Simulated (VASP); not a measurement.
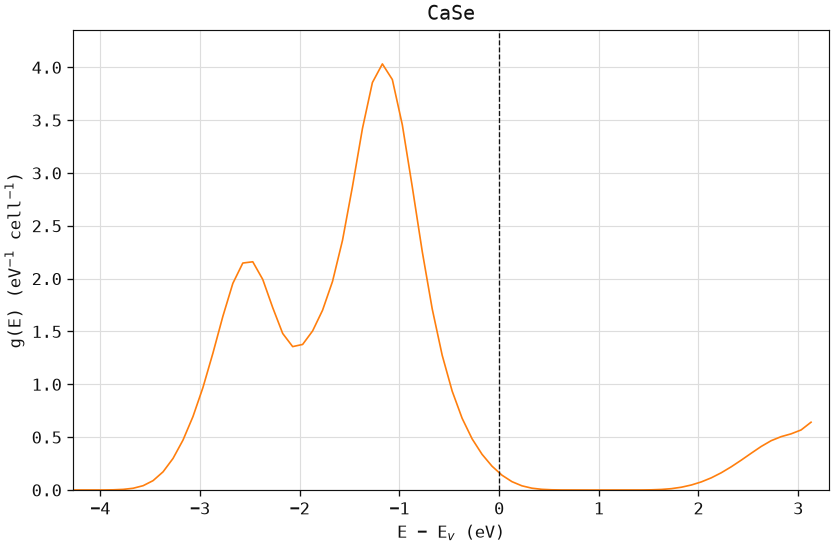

Density of states. Energies are counted from the top of the valence band. The DOS curve is built from the levels of the k mesh with Gaussians 0.55 eV wide, which also blur the band edges; ripples of that width can come from the mesh.

Input of the run:

INCAR:
```
PREC = Accurate
ENCUT = 520
EDIFF = 1E-7
ISMEAR = 0
SIGMA = 0.02
LREAL = False
LASPH = True
NELM = 100
ALGO = Normal
ISIF = 2
LWAVE = False
LCHARG = False
GGA = PE
KPAR = 4
```

KPOINTS:
```
Automatic mesh
0
Gamma
  8 8 8
```

POSCAR:
```
CaSe                                    
1.0
    0.0000000000      2.9601383587      2.9601383587
    2.9601383587     -0.0000000000      2.9601383587
    2.9601383587      2.9601383587      0.0000000000
  Ca              Se            
     1     1
Direct
     0.0000000000000000    0.0000000000000000    0.0000000000000000
     0.5000000000000000    0.5000000000000000    0.5000000000000000
```

KPOINTS_OPT:
```
path GXWKGLUWLK,UX
10
line-mode
reciprocal
 0.0000000000  0.0000000000  0.0000000000  G
 0.5000000000  0.0000000000  0.5000000000  X

 0.5000000000  0.0000000000  0.5000000000  X
 0.5000000000  0.2500000000  0.7500000000  W

 0.5000000000  0.2500000000  0.7500000000  W
 0.3750000000  0.3750000000  0.7500000000  K

 0.3750000000  0.3750000000  0.7500000000  K
 0.0000000000  0.0000000000  0.0000000000  G

 0.0000000000  0.0000000000  0.0000000000  G
 0.5000000000  0.5000000000  0.5000000000  L

 0.5000000000  0.5000000000  0.5000000000  L
 0.6250000000  0.2500000000  0.6250000000  U

 0.6250000000  0.2500000000  0.6250000000  U
 0.5000000000  0.2500000000  0.7500000000  W

 0.5000000000  0.2500000000  0.7500000000  W
 0.5000000000  0.5000000000  0.5000000000  L

 0.5000000000  0.5000000000  0.5000000000  L
 0.3750000000  0.3750000000  0.7500000000  K

 0.6250000000  0.2500000000  0.6250000000  U
 0.5000000000  0.0000000000  0.5000000000  X
```

System: rocksalt CaSe, space group Fm-3m, 2 atoms in the primitive cell.

Computed with VASP 6.6.1: PBE, VASP PAW PBE potentials, release 64 (Ca_sv, Se), no spin polarisation, no spin-orbit coupling, 8×8×8 k mesh, 520 eV cutoff.

> Is there a gap at the Fermi level, and how wide?

There is a gap; over the k points computed it is 2.03 eV (indirect; the smallest direct gap on the k mesh is 2.96 eV).

> Where is the tallest peak of the filled states in the window?

Within the window shown, the tallest peak of the filled states lies 1.2 eV under the valence-band top, at about 4 states per eV and cell.

Spin-orbit coupling is left out, which matters for Se. LDA, GGA and most meta-GGA functionals understate gaps.

The PBE band structure behind this (2 atoms in its input) took 6.7 s (wall time) on 4 MPI ranks of AMD EPYC 9R45 (Zen 5). Command: `mpirun -np 4 vasp_std > vasp.out`. The host was shared with other jobs.
